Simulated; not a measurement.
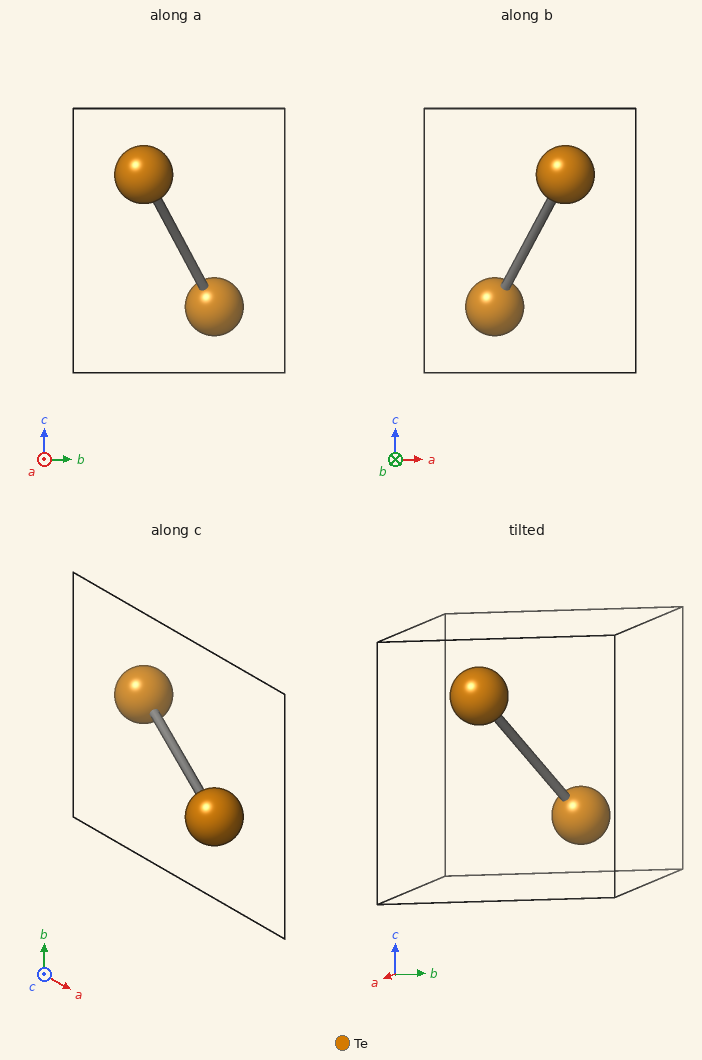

The figure gives a ball-and-stick picture of the atoms, viewed along the a axis, along the b axis, along the c axis and slightly off an axis. The lines enclose the conventional unit cell; boundary atoms appear with their images.

Lattice parameters: a = 4.061 Å, b = 4.061 Å, c = 4.388 Å, α = 90.00°, β = 90.00°, γ = 120.00°.

**Set out the cell and atoms as a table of Wyckoff sites.**

Space group P6_3/mmc (No. 194).
```
atom  site       x       y       z
  Te    2c  0.3333  0.6667  0.2500
```

The initial geometry was a structure type filled with this element by a generator (whether the element takes this form wasn't checked). Earlier steps of the study may have refined or changed the cell and positions. It was the input of a calculation with the program.

Cost: the run behind this (2 atoms in its input) needed 9.4 s on 4 threads of Arm Neoverse V1, with a peak memory of 1.5 GiB. The host was shared with other jobs. The program was a development build.
